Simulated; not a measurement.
**Phonon calculation of YbPd (part 1 of 2)**

- system: YbPd (2 atoms in the cell)
- method: DFT PBEsol, scalar-relativistic, plane waves, PAW, no spin polarisation

It belongs to a series of runs on one base structure; here: electron-phonon coupling, resistivity and closed forms of Tc. Figures and captions count atoms from 1; the log counts them from 0 in places.

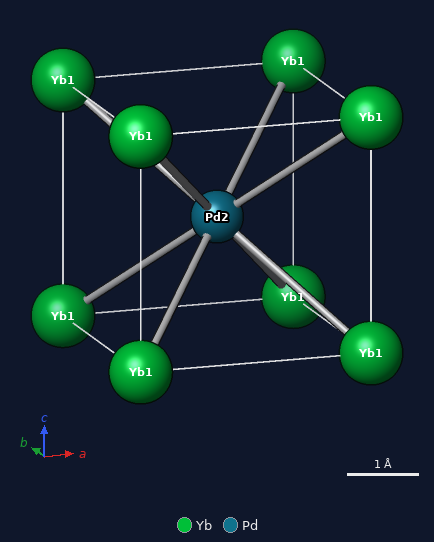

Fig. 1: The input geometry (ball-and-stick view of the cell of the calculation, seen slightly off an axis; atoms are numbered from 1 in the order of the input). Near neighbours in the crystal (not all of them lie inside the picture): Yb has 8 Pd at 2.97 Å; Pd has 8 Yb at 2.97 Å.

### The input
```yaml
crystal:
  lattice:
    - [3.4271250444, 0.0, 0.0]
    - [0.0, 3.4271250444, 0.0]
    - [0.0, 0.0, 3.4271250444]
  atoms:
    - { symbol: Yb, position: [0.0, 0.0, 0.0] }
    - { symbol: Pd, position: [0.5, 0.5, 0.5] }
basis:
  ecutwfc: 420
  ecutrho_ratio: 4
kpoints:
  mp_grid: { grid: [10, 10, 10] }
hamiltonian:
  xc: pbesol
scf:
  occupations: { method: methfessel_paxton, width: 0.2 }
output: {}
phonons:
  supercell: [2, 2, 2]
  qpath:
    path:
      - [[0.0, 0.0, 0.0], [0.0, 0.5, 0.0], [0.5, 0.5, 0.0], [0.0, 0.0, 0.0], [0.5, 0.5, 0.5], [0.0, 0.5, 0.0]]
      - [[0.5, 0.5, 0.5], [0.5, 0.5, 0.0]]
    npoints: 6
  electrical_resistivity: { mesh: [20, 20, 20], temperatures: [50, 100, 200, 300, 500] }
  superconductivity: { mesh: [20, 20, 20], eliashberg_equations: false }
```

Command:
```bash
dft run input.yaml --threads 8 --pin off --max-ram 15360MiB --backend cpu --events-out ev --progress --plain --runs-dir out
```

### What the program printed
```
Engine: dft, aarch64-unknown-linux-gnu
Pseudopotentials: kind: paw
Pseudopotential: Yb, paw, valence charge 24, recommended cutoff 420 eV (normal), Yb.paw
Pseudopotential: Pd, paw, valence charge 18, recommended cutoff 420 eV (normal), Pd.paw
Functional definition: PBEsol
  exchange = pbesol_x
  correlation = pbesol_c
Crystal: 16 atoms, lattice volume = 322.018 Å³
Basis set: ecut = 420 eV, 6355 PW (Γ), exchange–correlation on 96×96×96 points (8 copies of the dense FFT grid, shifted against one another)
Bands: 208, of which v1, the nominal top of the filled ones, is band 168 counted from 1 (167 counted from 0)
Symmetry: 384 space group operations
k-points: 10 of 125
Non-local potential: Yb, projectors of the file, l = 0: 3, l = 1: 2, l = 2: 2, l = 3: 3
Non-local potential: Pd, projectors of the file, l = 0: 2, l = 1: 2, l = 2: 2, l = 3: 1
PAW form: soft (Blöchl's): semilocal exchange-correlation on the pseudo side does not see the compensation charge
PAW frozen core: Yb, regenerated for the run's functional, and the local potential with it (the file was generated under x = pbe(κ = 0.804, μ = 0.2195149727645171), c = pbe(β = 0.06672455060314922))
PAW frozen core: Pd, regenerated for the run's functional, and the local potential with it (the file was generated under x = pbe(κ = 0.804, μ = 0.2195149727645171), c = pbe(β = 0.06672455060314922))
PAW one-centre angular grid: Yb, 590 points (default); XC on 64 Gauss nodes
PAW one-centre angular grid: Pd, 590 points (default); XC on 64 Gauss nodes
Initial density: handed on by an earlier stage of this run
Initial wavefunctions: those handed on with the density
Functional: x = pbesol(κ = 0.804, μ = 0.12345679012345678), c = pbesol(β = 0.046)
SCF iter   1: F=—  HF=-164676.666489 eV  |F-HF|=—  |Δ(HF+E_count)|=         —  Δρ=4.83e-8  dr2=4.64e-12  ethr=1.00e-12  ⟨swp⟩=3.0  Hψ=5212  notcnv=0
preconditioner: auto → Kerker (q_TF=auto, 2.748 Å⁻¹)  [metal: Δε(μ)=0.035 eV  Ē_g=9.344 eV  σ=0.200 eV  W_gap=0.14  n_scr=92 (ndim 8)  ℏωp=33.1 eV  f_vac=0.000  D(μ)=111.60/eV (n_scr^D=2720)]
SCF iter   2: F=-164676.666489 eV  HF=-164676.666489 eV  |F-HF|=0.00e0  |Δ(HF+E_count)|=    0.00e0  S|Δr|=    0.00e0  Δρ=3.11e-8  dr2=2.44e-12  ethr=1.00e-12  ⟨swp⟩=3.4  Hψ=5493  notcnv=0
SCF 1 converged in 2 iterations: F = -164676.666489 eV  dr2 = 2.44e-12
  greatest PAW one-centre occupation: 0.999 electrons in one spin orbital (limit 2), on the Pd atom at site 15 (counted from 0), in its partial waves of l = 0
Crystal: 2 atoms, lattice volume = 40.252 Å³
Basis set: ecut = 420 eV, 751 PW (Γ), exchange–correlation on 48×48×48 points (8 copies of the dense FFT grid, shifted against one another)
Bands: 26, of which v1, the nominal top of the filled ones, is band 21 counted from 1 (20 counted from 0)
Symmetry: 48 space group operations
k-points: 56 of 1000
Initial density: read from a saved state, or passed on in memory by an earlier SCF of this step, an earlier step, the calling program or the single point that the run made first
Initial wavefunctions: pseudopotential atomic-orbital guess
iter 1 solved again at ethr=7.77e-8 eV; its pass at ethr=3.10e-3 eV (dr2=3.26e-5 eV) is discarded
SCF iter   1: F=—  HF=-20584.583285 eV  |F-HF|=—  |Δ(HF+E_count)|=         —  Δρ=1.69e-6  dr2=1.06e-9  ethr=7.77e-8  ⟨swp⟩=4.5  Hψ=11636  notcnv=0
eigensolver tolerance schedule: the retry pair's looser diagonalisation over-reported the residual by 30661.91 of it (diagonalisation noise at 3.32 of the residual, at the tolerance the schedule requests for it); recorded, not acted on — ethr = c·dr2/N_el stays at c = 1.0e-1
preconditioner: auto → Kerker (q_TF=auto, 2.748 Å⁻¹)  [metal: Δε(μ)=0.035 eV  Ē_g=9.347 eV  σ=0.200 eV  W_gap=0.14  n_scr=18 (ndim 8)  ℏωp=33.1 eV  f_vac=0.000  D(μ)=13.95/eV (n_scr^D=340)]
SCF iter   2: F=-20584.583311 eV  HF=-20584.583311 eV  |F-HF|=4.29e-10  |Δ(HF+E_count)|=   2.61e-5  S|Δr|=    0.00e0  Δρ=8.61e-7  dr2=2.49e-10  ethr=2.53e-12  ⟨swp⟩=8.3  Hψ=7658  notcnv=0
SCF 2 converged in 2 iterations: F = -20584.583311 eV  dr2 = 2.49e-10
[... from here on the iterations of each SCF are left out, up to the last one ...]
phonons: the bands overlap, so this run is a metal and interpolates without the dipole-dipole term. If the crystal is really an insulator or semiconductor, its LO-TO splitting is missing
Symmetry: 8 space group operations
k-points: 18 of 125 (time reversal used)
SCF 3 converged in 17 iterations: F = -164676.666472 eV  dr2 = 3.88e-12
SCF 4 converged in 20 iterations: F = -164676.666479 eV  dr2 = 6.71e-13
Initial density: superposition of atomic densities (chi_scale 0.1, normalization cell)
SCF iter   1: F=—  HF=-20588.182621 eV  |F-HF|=—  |Δ(HF+E_count)|=         —  Δρ=2.30e-1  dr2=3.21e1  ethr=3.10e-3  ⟨swp⟩=5.2  Hψ=6056  notcnv=0
preconditioner: auto → Kerker (q_TF=auto, 2.748 Å⁻¹)  [metal: Δε(μ)=0.068 eV  Ē_g=9.162 eV  σ=0.200 eV  W_gap=0.28  n_scr=18 (ndim 8)  ℏωp=33.1 eV  f_vac=0.000  D(μ)=0.97/eV (n_scr^D=6)]
SCF iter   2: F=—  HF=-20585.553302 eV  |F-HF|=—  |Δ(HF+E_count)|=    2.63e0  S|Δr|=    0.00e0  Δρ=1.07e-1  dr2=4.97e0  ethr=3.10e-3  ⟨swp⟩=3.0  Hψ=3299  notcnv=0  defer=19
SCF iter   3: F=—  HF=-20584.680087 eV  |F-HF|=—  |Δ(HF+E_count)|=   8.73e-1  S|Δr|=    0.00e0  Δρ=4.83e-2  dr2=8.09e-1  ethr=3.10e-3  ⟨swp⟩=2.4  Hψ=2817  notcnv=0  defer=21
SCF iter   4: F=—  HF=-20584.597694 eV  |F-HF|=—  |Δ(HF+E_count)|=   8.24e-2  S|Δr|=    0.00e0  Δρ=1.11e-2  dr2=4.51e-2  ethr=1.93e-3  ⟨swp⟩=2.2  Hψ=2231  notcnv=0  defer=21
SCF iter   5: F=—  HF=-20584.596733 eV  |F-HF|=—  |Δ(HF+E_count)|=   9.61e-4  S|Δr|=    0.00e0  Δρ=9.76e-3  dr2=2.62e-2  ethr=1.07e-4  ⟨swp⟩=2.0  Hψ=2759  notcnv=0  defer=21
SCF iter   6: F=—  HF=-20584.582602 eV  |F-HF|=—  |Δ(HF+E_count)|=   1.41e-2  S|Δr|=    0.00e0  Δρ=2.06e-3  dr2=2.06e-3  ethr=6.24e-5  ⟨swp⟩=1.2  Hψ=1643  notcnv=0  defer=21
SCF iter   7: F=—  HF=-20584.583256 eV  |F-HF|=—  |Δ(HF+E_count)|=   6.54e-4  S|Δr|=    0.00e0  Δρ=1.45e-3  dr2=5.26e-4  ethr=4.92e-6  ⟨swp⟩=2.1  Hψ=2574  notcnv=0  defer=22
SCF iter   8: F=—  HF=-20584.583294 eV  |F-HF|=—  |Δ(HF+E_count)|=   3.74e-5  S|Δr|=    0.00e0  Δρ=5.33e-4  dr2=1.75e-4  ethr=1.25e-6  ⟨swp⟩=2.4  Hψ=2235  notcnv=0  defer=22
SCF iter   9: F=—  HF=-20584.583286 eV  |F-HF|=—  |Δ(HF+E_count)|=   8.09e-6  S|Δr|=    0.00e0  Δρ=1.66e-4  dr2=1.01e-5  ethr=4.18e-7  ⟨swp⟩=1.9  Hψ=1690  notcnv=0  defer=22
SCF iter  10: F=—  HF=-20584.583310 eV  |F-HF|=—  |Δ(HF+E_count)|=   2.43e-5  S|Δr|=    0.00e0  Δρ=2.46e-5  dr2=1.64e-7  ethr=2.41e-8  ⟨swp⟩=2.2  Hψ=2419  notcnv=0  defer=22
SCF iter  11: F=—  HF=-20584.583311 eV  |F-HF|=—  |Δ(HF+E_count)|=   1.27e-6  S|Δr|=    0.00e0  Δρ=1.06e-5  dr2=3.12e-8  ethr=3.90e-10  ⟨swp⟩=2.1  Hψ=2615  notcnv=0  defer=22
SCF iter  12: F=—  HF=-20584.583311 eV  |F-HF|=—  |Δ(HF+E_count)|=   6.86e-9  S|Δr|=    0.00e0  Δρ=2.53e-6  dr2=3.29e-9  ethr=7.44e-11  ⟨swp⟩=2.1  Hψ=2360  notcnv=0  defer=22
SCF iter  13: F=—  HF=-20584.583311 eV  |F-HF|=—  |Δ(HF+E_count)|=  2.11e-10  S|Δr|=    0.00e0  Δρ=6.10e-7  dr2=9.56e-11  ethr=7.83e-12  ⟨swp⟩=2.0  Hψ=2324  notcnv=0  defer=22
SCF iter  14: F=—  HF=-20584.583311 eV  |F-HF|=—  |Δ(HF+E_count)|=    0.00e0  S|Δr|=    0.00e0  Δρ=2.34e-7  dr2=1.16e-11  ethr=1.00e-12  ⟨swp⟩=3.9  Hψ=4283  notcnv=0
SCF iter  15: F=-20584.583311 eV  HF=-20584.583311 eV  |F-HF|=1.46e-11  |Δ(HF+E_count)|=  2.18e-11  S|Δr|=    0.00e0  Δρ=1.20e-7  dr2=3.48e-12  ethr=1.00e-12  ⟨swp⟩=3.0  Hψ=3673  notcnv=0
SCF 5 converged in 15 iterations: F = -20584.583311 eV  dr2 = 3.48e-12
NSCF: frozen V_eff on 286 k-points
SCF converged after 2 iterations
Stability not checked: this state was not tested for a lower state beside it, because cold or Methfessel-Paxton smearing, or corrected tetrahedra, fill the levels in a way that the test cannot read (fill_not_monotonic; see scf.lower_state_search)
Free energy (F): -164676.666489 eV
Harris-Foulkes:  -164676.666489 eV  (|F-HF|=0.00e0)
Internal energy: -164677.236218 eV  (E = F + TS)
E sigma→0 (E₀):  -164676.808921 eV
Entropy (-TS):   0.569729 eV (35.608 meV/atom)
Fermi energy:    16.889801 eV
--- Per-component energies (eV) ---
  E_band       = -323.861510
  E_kinetic    = 7027.213116
  E_local      = -58067.518216  (includes V_loc(G=0)·N_el)
  E_nonlocal   = 6098.002262
  E_hartree    = 24815.564791
  E_xc         = -2668.792096
  E_vxc        = -3351.901783  (∫ρ·V_xc dr)
  E_paw        = -87331.287522  (= ΣΔE_a)
  E_vpaw       = -1660.787692  (= ΣTr[D̂ρ^β])
  E_aug_tail   = 0.001414  (compensation charges beyond the density's cutoff)
  E_ewald      = -54561.873711
  E_core_change = 11.453745  (= ΣΔE_core)
  E_smearing   = 0.569729  (= −TS)
  E_closure    = 0.000000  (closes the sum)
  Σ components = -164676.666489   (vs F -164676.666489, Δ=0.00e0)
--- Forces (eV/Å), atoms counted from 1 ---
  atom   1  Yb     0.00000000    -0.00000000    -0.00000000
  atom   2  Pd     0.00000000    -0.00000000     0.00000000
  atom   3  Yb     0.00000000    -0.00000000     0.00000000
  atom   4  Pd     0.00000000    -0.00000000    -0.00000000
  atom   5  Yb     0.00000000    -0.00000000    -0.00000000
  atom   6  Pd    -0.00000000    -0.00000000     0.00000000
  atom   7  Yb     0.00000000    -0.00000000    -0.00000000
  atom   8  Pd    -0.00000000    -0.00000000     0.00000000
  atom   9  Yb    -0.00000000    -0.00000000     0.00000000
  atom  10  Pd     0.00000000    -0.00000000    -0.00000000
  atom  11  Yb    -0.00000000    -0.00000000    -0.00000000
  atom  12  Pd    -0.00000000    -0.00000000     0.00000000
  atom  13  Yb     0.00000000    -0.00000000     0.00000000
  atom  14  Pd    -0.00000000    -0.00000000     0.00000000
  atom  15  Yb     0.00000000    -0.00000000     0.00000000
  atom  16  Pd     0.00000000    -0.00000000     0.00000000
  max |Σ_I F_I| component: 5.02e-28 eV/Å
--- Band table (eV; the first three rows and the last of 10) ---
  k-point 0: bands = ["-67.4101", "-67.4094", "-67.4094", "-67.4094", "-67.4087", "-67.4087", "-67.4087", "-67.4080", "-34.2357", "-34.2296", "-34.2296", "-34.2296", "-34.2030", "-34.2030", "-34.2030", "-34.1868", "-33.1781", "-33.1781", "-33.1781", "-33.1781", "-33.1781", "-33.1781", "-33.1762", "-33.1762", "-33.1762", "-33.1676", "-33.1676", "-33.1676", "-33.1620", "-33.1620", "-33.1620", "-33.1605", "-33.1605", "-33.1605", "-33.1605", "-33.1605", "-33.1605", "-33.1591", "-33.1591", "-33.1591",
      "-6.8258", "-6.8258", "-6.8258", "-6.7483", "-6.7483", "-6.7483", "-6.7483", "-6.7483", "-6.7483", "-6.7178", "-6.7178", "-6.7178", "-6.3967", "-6.3967", "-6.3967", "-6.3696", "-6.3696", "-6.3696", "-6.3696", "-6.3696", "-6.3696", "-6.3258", "-6.3258", "-6.3258", "10.5560", "12.7109", "12.7109", "12.7109", "12.8208", "12.8208", "12.8208", "12.8489", "12.8489", "13.3883", "13.3883", "13.3883", "13.4279", "13.4279", "13.4279", "13.7765",
      "13.7765", "13.7765", "13.8014", "13.8014", "13.8014", "13.8014", "13.8014", "13.8014", "14.1392", "14.1392", "14.1392", "14.2094", "14.2094", "14.2094", "14.2094", "14.2094", "14.2094", "14.4575", "14.4575", "14.4575", "14.5478", "14.5478", "14.5478", "15.1709", "15.1709", "15.1709", "15.2043", "15.2043", "16.2000", "16.2000", "16.2000", "16.4974", "16.5384", "16.5384", "16.5384", "16.5655", "16.5655", "16.5655", "16.5655", "16.5655",
      "16.5655", "16.6480", "16.6480", "16.6480", "16.6496", "16.6496", "16.6496", "16.6619", "16.6619", "16.6619", "16.6619", "16.6619", "16.6619", "16.6635", "16.6635", "16.6635", "16.6659", "16.6659", "16.6659", "16.6748", "16.6748", "16.6748", "16.7036", "16.7271", "16.7271", "16.7271", "16.7271", "16.7271", "16.7271", "16.7316", "16.7316", "16.7316", "16.7459", "16.7459", "16.7459", "16.7512", "16.7512", "16.7512", "16.7649", "16.7649",
      "16.7649", "16.8070", "16.8070", "16.8070", "16.8070", "16.8070", "16.8070", "16.8310", "16.8310", "16.8310", "16.9233", "16.9233", "16.9233", "18.5243", "18.5243", "18.5243", "18.6827", "18.6827", "18.6827", "18.6827", "18.6827", "18.6827", "19.6892", "19.6892", "20.0656", "20.0656", "20.0656", "20.3638", "20.3638", "20.3638", "20.3638", "20.3638", "20.3638", "21.7536", "23.2251", "23.2251", "23.2251", "23.2251", "23.2251", "23.2251",
      "23.7487", "23.7487", "23.7487", "24.3788", "24.3788", "24.3788", "24.9125", "24.9125"]
```

Cost: the PBEsol phonon run behind this needed 5.6 min of wall time on 8 threads of Arm Neoverse V2, with a peak memory of 8.6 GiB. The host was shared, so the time is rough. The program was a development build.
